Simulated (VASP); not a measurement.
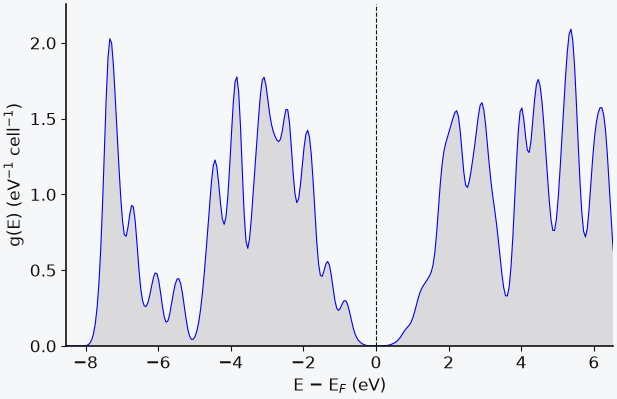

Density of states. Energies are counted from the Fermi level, put mid-gap where there is a gap. The curve is built from the levels of the k mesh with Gaussians 0.3 eV wide, which also blur the band edges.

System: GaAs, space group R3m, 2 atoms in the cell, zincblende type, epitaxial (111) strain −1.5%.

Computed with VASP: DFT, r2SCAN, plane waves, PAW, 8×8×8 k mesh, 520 eV cutoff.

> Metal or insulator, going by the density of states?

There is a gap; over the k points computed it is 1.05 eV (direct among those points).

> How wide is the upper valence band?

The upper group of valence states starts about 7.1 eV under the valence-band top (which lies at −0.5 eV on this axis), with a gap beneath it; it holds about 6 electrons a cell.

Run time: the r2SCAN single point behind this (2 atoms in its input) needed 3.2 min on one MPI rank of Intel Xeon Platinum 8488C. Command: `mpirun -np 1 vasp_std`. The host was shared, so the time is rough.
